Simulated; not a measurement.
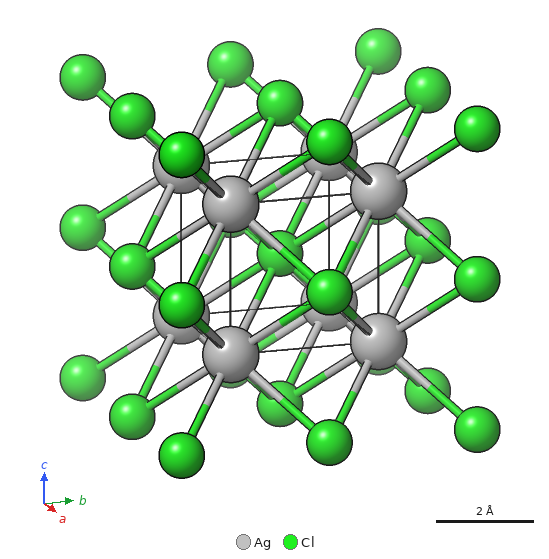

View slightly off an axis, drawn as a ball-and-stick model. Thin lines show the conventional unit cell, with boundary atoms drawn in all their periodic places. Every bond is drawn to its end, so some atoms lie outside the box.

AgCl, caesium chloride (CsCl, B2) type, space group Pm-3m (No. 221), a = 3.226 Å, b = 3.226 Å, c = 3.226 Å, α = 90.00°, β = 90.00°, γ = 90.00°. Source of the structure: a structure type filled with these elements by a generator (whether the compound takes this form wasn't checked). The cell was then strained or its atoms displaced on purpose. It was the input of a calculation with the program.

This one geometry was computed with an electronic-structure code (DFT, plane waves, PAW) at three levels of theory: r2SCAN, HSE06 and PBE. It was relaxed with r2SCAN and then strained.

How does the band gap change with the level of theory?

Answer. PBE: a gap of 0.71 eV, indirect; r2SCAN: a gap of 1.40 eV, indirect; HSE06: a gap of 2.16 eV, indirect.

Collect the results in a table.

Answer.
| level | cutoff (eV) | k-mesh of the run's cell | gap (eV) | pressure (GPa) |
| --- | --- | --- | --- | --- |
| r2SCAN | 500 | 8×8×8 | 1.40 | 13.0 |
| HSE06 | 420 | 6×6×6 | 2.16 | 13.7 |
| PBE | 420 | 8×8×8 | 0.71 | 14.3 |

Gaps are taken on the k-mesh, the band path or extra points of each run.

Wall time of the runs with 2 atoms in the input: PBE single point, 0.6 s; r2SCAN single point, 1.1 s; HSE06 single point, 19 s. They ran on 4 threads of Arm Neoverse V1. Launch command: `dft run input.yaml --threads 4 --pin off --max-ram 3686MiB --backend cpu --events-out ev --progress --plain --runs-dir out`. This isn't a like-for-like benchmark. The hosts were shared, so the times are rough. The program was a development build.
